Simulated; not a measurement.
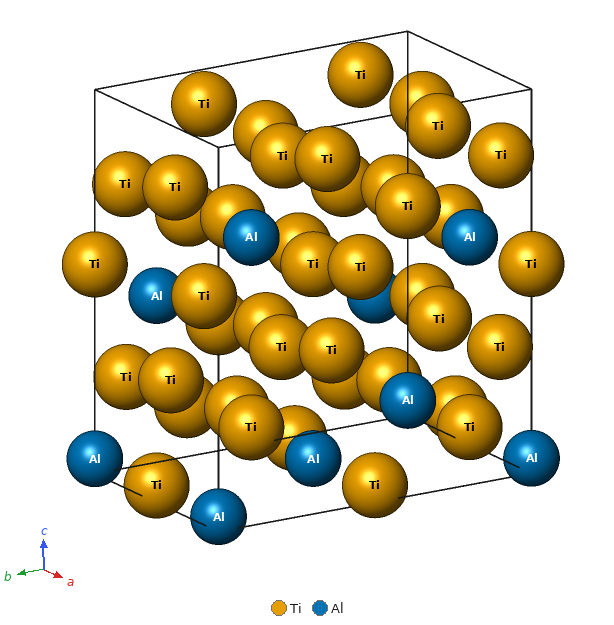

The image is a spheres-only drawing of a crystal, viewed from a general direction. The box is the drawn cell (a repeat of the simulation cell); atoms on or close to its faces, edges and corners are drawn wherever they repeat.

Ti$_{7}$Al, a = 5.83 Å, b = 9.30 Å, c = 10.11 Å, α = 90.02°, β = 90.00°, γ = 90.00°.

Computational set-up: unnamed code, DFT PBE, scalar-relativistic, plane waves, PAW, a cutoff energy of 420 eV, k-points about 0.18 Å⁻¹ apart, Gaussian smearing of 0.1 eV, no spin polarisation.

How large a gap does the method give, if there is one?

No gap: in this calculation bands cross the Fermi level.

Would the cell expand or shrink if it could?

The computed pressure is 0.0 GPa, close to zero.

Source of the structure: a structure type filled with these elements by a generator (whether the compound takes this form wasn't checked). Earlier steps of the study, as a rule a relaxation of our own, may have changed the cell and positions, so they can lie some per cent off the listed ones. An electronic-structure calculation with the program was run on it.

Cost: the PBE single point behind this (16 atoms in its input) took 1.7 min (wall time) on 4 threads of Intel Xeon Platinum 8375C (Ice Lake), with a peak memory of 2.1 GiB. The host was shared, so the time is rough. The program was a development build.
